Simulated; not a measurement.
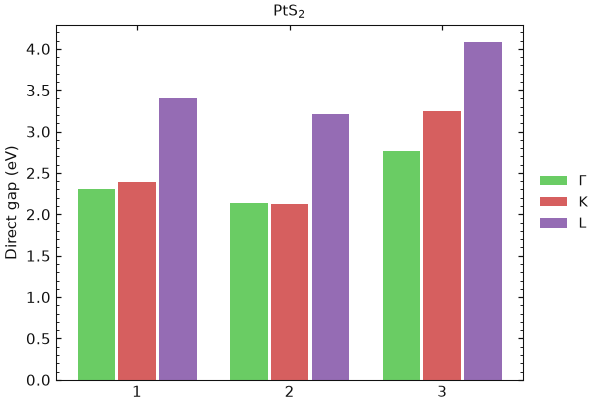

Direct gap at each named k point, by several methods on one cell of CdI2-type PtS2, space group P-3m1, 3 atoms in the cell, relaxed with r2SCAN+rVV10, then under −1.33 % biaxial xy strain; a = 3.505 Å, c = 5.123 Å (hexagonal axes). All runs are without spin-orbit coupling and carry no moments. Points keep the names that they have in the unstrained cell. The names follow the standardised cell of this lattice; in reduced coordinates of the cell that was run, K is (0.333, 0.333, 0) and L is (0.5, 0, 0.5). The cell is at 7 GPa in PBE. The smallest gap is indirect or lies off these points.

Question: Which column is which method? They are HSE06, r2SCAN and PBE.

Answer: 1 is r2SCAN; 2 is PBE; 3 is HSE06.

| method | program | Γ (eV) | K (eV) | L (eV) |
| --- | --- | --- | --- | --- |
| PBE | unnamed code | 2.14 | 2.13 | 3.21 |
| r2SCAN | unnamed code | 2.30 | 2.39 | 3.41 |
| HSE06 | unnamed code | 2.77 | 3.25 | 4.08 |

Question: Does HSE06 open these direct gaps by one amount over PBE?

Answer: The shifts are +0.63 eV at Γ, +1.12 eV at K and +0.87 eV at L, and at points that aren't plotted +0.97 eV (A), +1.21 eV (M) and +1.40 eV (H): over the named points that both runs hold, a spread of 0.77 eV on a mean of 1.03 eV, so one shift doesn't describe them.

Settings. PBE: built-in PAW set, 12×12×6 k mesh, 420 eV cutoff, Fermi-Dirac smearing of 0.02 eV. r2SCAN: built-in PAW set, 12×12×6 k mesh, 500 eV cutoff, fixed occupations. HSE06: built-in PAW set, 6×6×4 k mesh, 420 eV cutoff, fixed occupations.

Spin-orbit coupling is left out, which matters for Pt. The cell was built by a generator and needn't be a form met in nature. LDA, GGA and most meta-GGA functionals understate gaps. r2SCAN and HSE06: the PAW data sets were made with another functional. HSE06: the k mesh is thin for exact exchange. Over all k points computed the smallest gap is 0.72 eV in PBE, 0.89 eV in r2SCAN and 1.29 eV in HSE06. The names follow the standardised cell of this lattice; in reduced coordinates of the cell that was run, A is (0, 0, 0.5), M is (0.5, 0, 0) and H is (0.333, 0.333, 0.5).

Wall-clock times with 3 atoms in the input: PBE single point, 1.9 s; r2SCAN single point, 4.2 s; HSE06 single point, 34 s. They ran on 4 threads (processor not recorded). Each time covers all that its run computed. The program was a development build.
